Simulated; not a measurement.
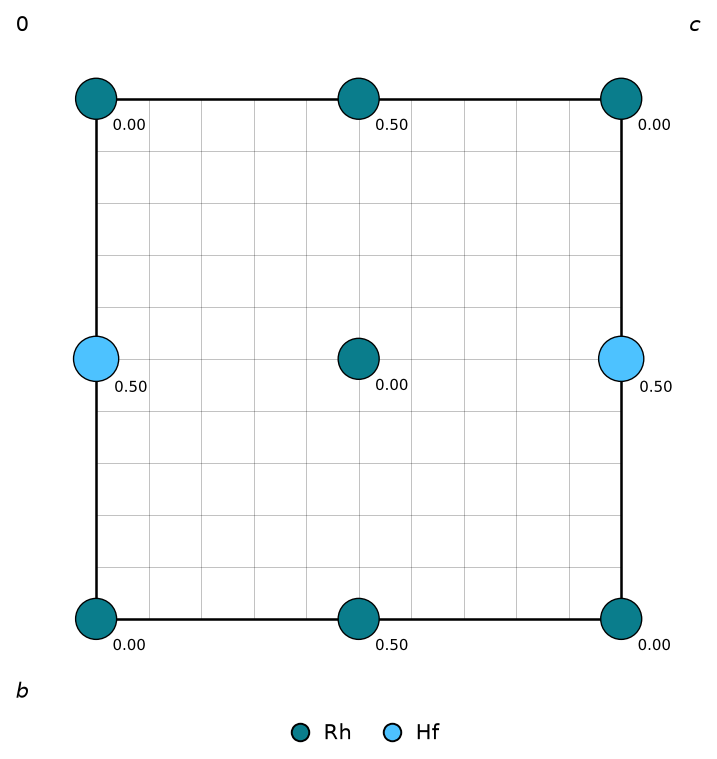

Plan of a unit cell projected along a (b down the page, c across); the numbers are heights as fractions of a, and atoms on the cell's edges are repeated. The grid marks tenths of b and c. Source: the geometry relaxed with the program, DFT, PAW plane waves, r2scan; the starting structure was generated, so it need not be a known form of this composition. The drawing is computed from the coordinates (standard cell, symmetry found to 0.002 Å).

a = 3.902 Å, b = 3.902 Å, c = 3.939 Å, α = 90.00°, β = 90.00°, γ = 90.00°.

**What does the cell contain?**

3 Rh, 1 Hf: HfRh3, Z = 1.

**Give the fractional coordinates of all atoms, to two places.**

```
atom     x     y     z
  Rh  0.50  0.00  0.50
  Rh  0.00  0.50  0.50
  Rh  0.00  0.00  0.00
  Hf  0.50  0.50  0.00
```

Cost: the run behind this (4 atoms in its input) took 3.5 min on 2 threads (processor not recorded). The program was a development build.
